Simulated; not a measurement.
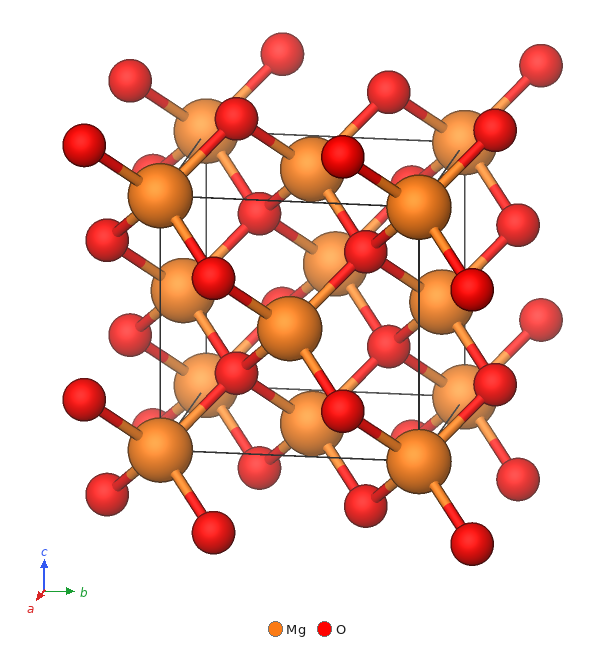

Shown here is a ball-and-stick view of the crystal, taken slightly off an axis. The conventional unit cell is drawn as a box. Atoms of adjacent cells appear where they bond to atoms in the box.

MgO, zinc blende (sphalerite type), space group F-43m (No. 216), a = 4.701 Å, b = 4.701 Å, c = 4.701 Å, α = 90.00°, β = 90.00°, γ = 90.00°. Origin of the cell: a structure type filled with these elements by a generator (whether the compound takes this form wasn't checked). The cell was then strained or its atoms displaced on purpose. A calculation with the program used it as input.

This one geometry was computed with an electronic-structure code (DFT, plane waves, PAW) at three levels of theory: r2SCAN, PBE and HSE06. It was relaxed with r2SCAN and then strained.

### Which level gives the highest pressure at this volume, and what does that say about its equilibrium volume?

Highest: PBE (-5.8 GPa), which points to the largest equilibrium volume. Lowest, with the smallest volume: r2SCAN (-9.3 GPa) and HSE06 (-9.4 GPa). Levels within 0.5 GPa of each other can't be told apart.

### How does the band gap change with the level of theory?

PBE: a gap of 3.18 eV, direct; r2SCAN: a gap of 3.83 eV, direct; HSE06: a gap of 4.73 eV, direct.

### Collect the results in a table.

| level | cutoff (eV) | k-mesh of the run's cell | gap (eV) | pressure (GPa) |
| --- | --- | --- | --- | --- |
| r2SCAN | 500 | 10×10×10 | 3.83 | -9.3 |
| PBE | 420 | 10×10×10 | 3.18 | -5.8 |
| HSE06 | 420 | 6×6×6 | 4.73 | -9.4 |

Gaps are taken on the k-mesh, the band path or extra points of each run.

Wall times with 2 atoms in the input: PBE single point, 1.3 s; r2SCAN single point, 2.6 s; HSE06 single point, 25 s. They ran on 2 threads (processor not recorded). Each time covers all that its run computed. The program was a development build.
